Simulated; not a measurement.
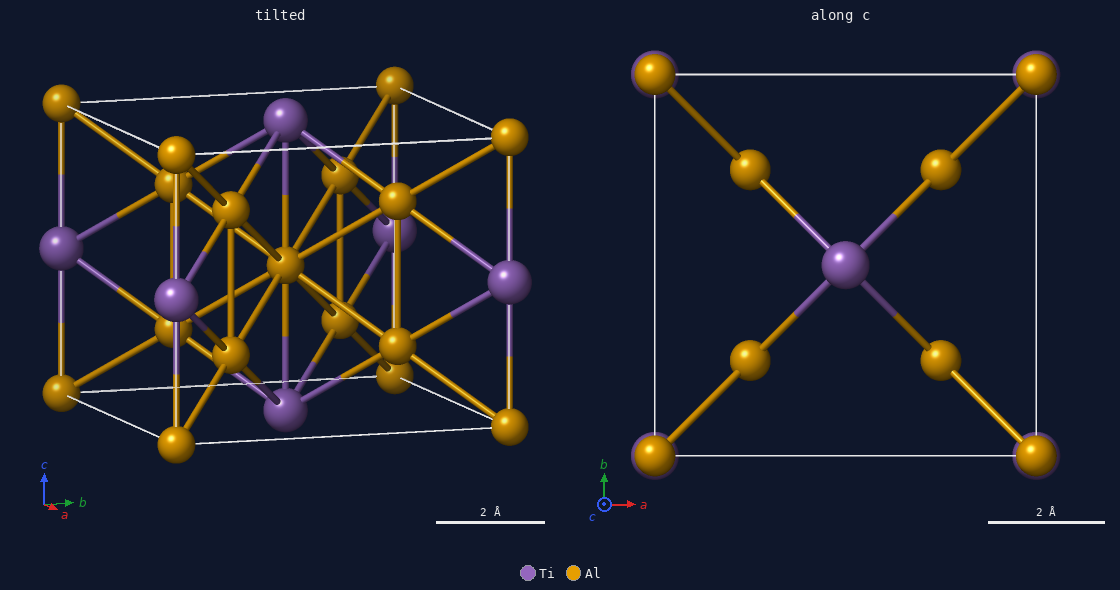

View slightly off an axis and along the c axis, drawn as a ball-and-stick model. Atoms at the boundary of the conventional unit cell (the box) are drawn once for each face, edge or corner they touch. Cell: a = 6.59 Å, b = 6.59 Å, c = 5.48 Å, α = 90.00°, β = 90.00°, γ = 90.00°.

The structure was taken from a random cell made by a generator, so it need not be a real form of the compound. Earlier steps of the study may have refined or changed the cell and positions. A calculation with the program used it as input.

Give a description of the structure.

The stoichiometry is TiAl5. Its lattice is body-centred tetragonal, its space group I4/mmm (No. 139). Counting shared atoms by their share gives 2 Ti, 10 Al, or 12 atoms. Ti is linked to ten Al at about 2.7 Å. Al takes two kinds of site: 8f with four Al and two Ti (about 2.7 Å to Al, 2.7 Å to Ti); 2a with eight Al and two Ti (about 2.7 Å to Al, 2.7 Å to Ti). The bonds build a three-dimensional framework.

Computational set-up: DFT PBE, scalar-relativistic, plane waves, PAW, wavefunction cutoff 420 eV, k-points about 0.15 Å⁻¹ apart, Gaussian smearing of 0.1 eV, no spin polarisation.

Is the electronic structure metallic or gapped?

No gap: in this calculation bands cross the Fermi level.

How charged are the atoms, by the Bader scheme?

Ti +0.73 e; Al -0.15 e.

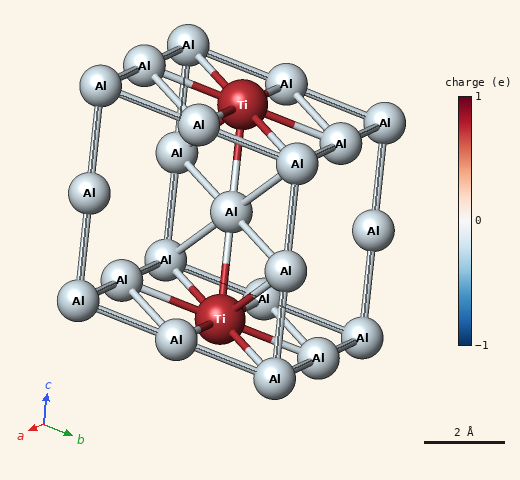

The atoms coloured by those charges. The run's cell of 6 atoms is drawn, so axes and origin can differ from the first picture.

Is the structure in equilibrium?

Yes. All forces vanish to within 0.01 eV/Å. The pressure is 0.0 GPa, close to zero.

Cost: the PBE single point behind this (6 atoms in its input) took 1.8 min (wall time) on one thread of Arm Neoverse V1, with a peak memory of 0.62 GiB. Command: `dft run input.yaml --threads 1 --pin off --max-ram 2560MiB --backend cpu --events-out ev --progress --plain --runs-dir out`. The host was shared, and the program was a development build.
